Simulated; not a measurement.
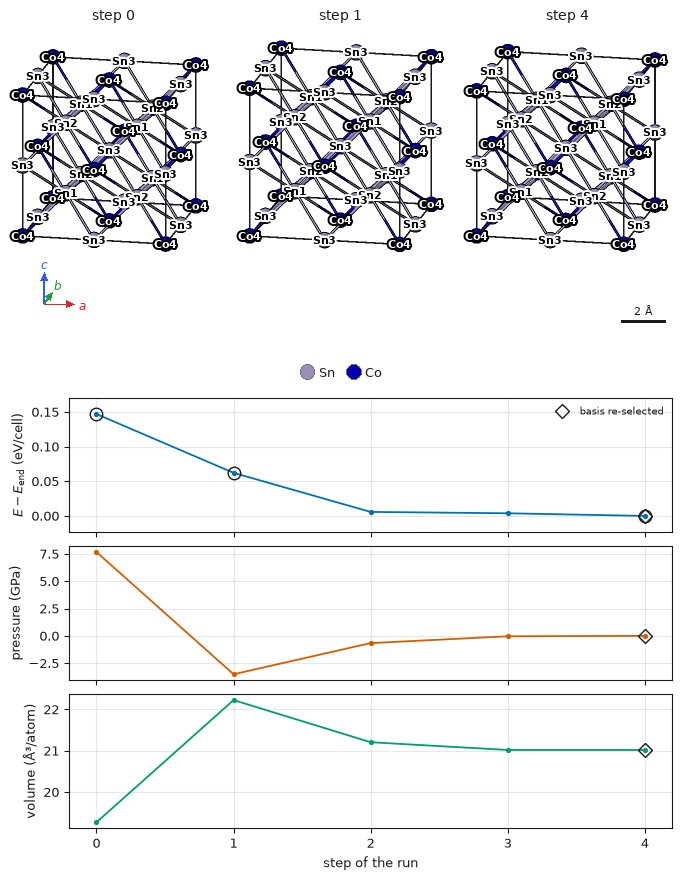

Frames of a relaxation of crystalline CoSn₃ (built on the BiF3 (D0 type), marked on the history of the run. The picture is a ball-and-stick view of the conventional cell (4 times the calculation's cell), seen slightly off an axis. Lengths and directions refer to the drawn axes.

Computed with DFT PBEsol, scalar-relativistic, plane waves, PAW. Settings: plane-wave cutoff 420 eV; k-point mesh 12 × 12 × 12; occupations gaussian; smearing width 0.1 eV; collinear spin; cell and atoms relaxed; force threshold 0.01 eV/Å; at most 80 steps.

**What happens along the run?**

No atom moves by more than 0.005 Å relative to the cell. Cell: a = b = c 6.756 → 6.954 Å (+2.9 %). Volume +9.1 %. Among the contacts that change: Sn1–Co4 2.925 → 3.011 Å, Sn1–Sn3 2.925 → 3.011 Å. The space group stays Fm-3m (No. 225). The energy falls by 0.147 eV per cell of the calculation in 3 accepted moves (4 points after the start). All forces vanish by symmetry, so only the cell relaxes. The pressure goes from 7.68 to 0.01 GPa. At 1 point the geometry stayed and the basis and grid were re-selected for the new cell (energy shift of 3.9 meV per cell of the calculation at most each time). The program noted that the starting moments weren't kept. Energy changes below include the shifts from bases selected anew. From step 0 to 1: volume +15.3 %, energy −84.8 meV per cell of the calculation. From step 1 to 4: volume −5.4 %, energy −62.2 meV per cell of the calculation.

Cost: a run of the PBEsol cell relaxation behind this (4 atoms in its input) took 2.7 min (wall time) on one thread of Arm Neoverse V2, with a peak memory of 0.61 GiB. Command: `dft run input.yaml --threads 1 --pin off --max-ram 2560MiB --backend cpu --events-out ev --progress --plain --runs-dir out`. The host was shared, and the program was a development build.
